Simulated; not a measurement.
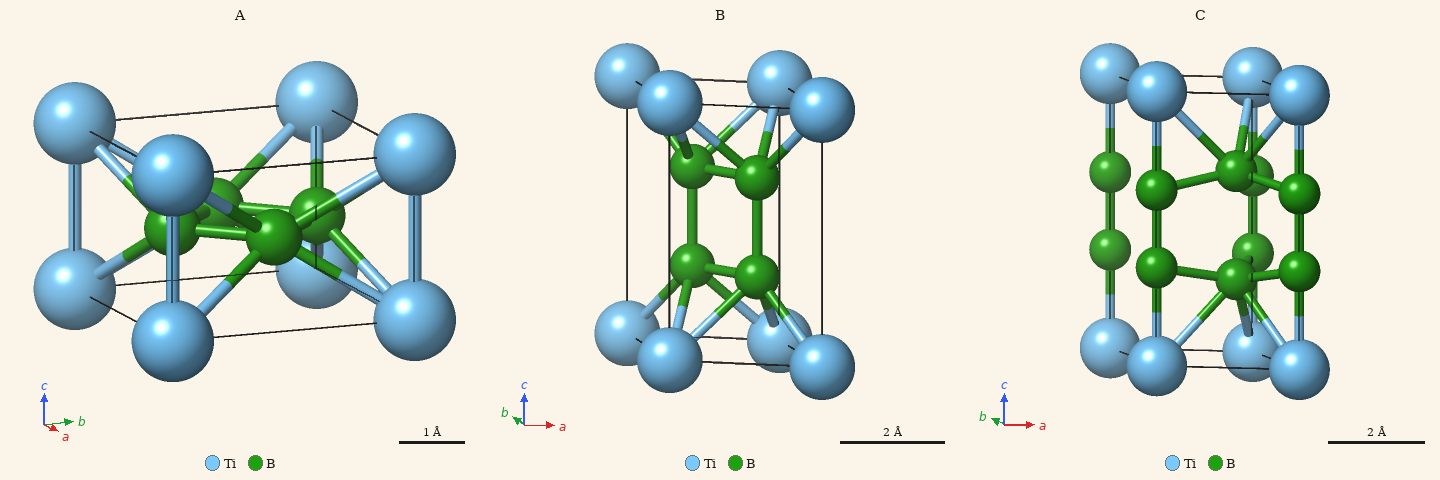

Three structures of TiB4, each relaxed to rest (conventional cells in solid outline, small ones repeated, each panel with its own scale). Method: DFT PBE, scalar-relativistic, plane waves, PAW, without spin polarisation.

**Name the structure in each panel.**

A: 5 atoms a cell on a primitive tetragonal lattice, P4/mmm; B: 5 atoms a cell on a primitive hexagonal lattice, P6/mmm; C: 5 atoms a cell on a primitive hexagonal lattice, P-6m2.

**Which of these is lowest in energy, and how far above it do the others lie?**

B, then A (+412 meV/atom) and C (+602 meV/atom), energies at zero smearing.

**Collect the results in a table.**

| panel | structure | E − E(lowest) (meV/atom) | volume (Å³/atom) | gap (eV) |
| --- | --- | --- | --- | --- |
| B | P6/mmm | 0 | 8.1 | metal |
| A | P4/mmm | 412 | 8.5 | metal |
| C | P-6m2 | 602 | 9.3 | metal |

Some of these may be structure types tried for this composition rather than known phases, and the most stable form need not be among them. Gaps are taken on the k-mesh, the band path or extra points of each run.

Cost: 3 timed runs behind this (PBE cell relaxation; inputs of 5 atoms) needed 29 to 66 s of wall time each, on one thread of Arm Neoverse V1. Launch command: `dft run input.yaml --threads 1 --pin off --max-ram 2560MiB --backend cpu --events-out ev --progress --plain --runs-dir out`. The hosts were shared with other jobs. The program was a development build.
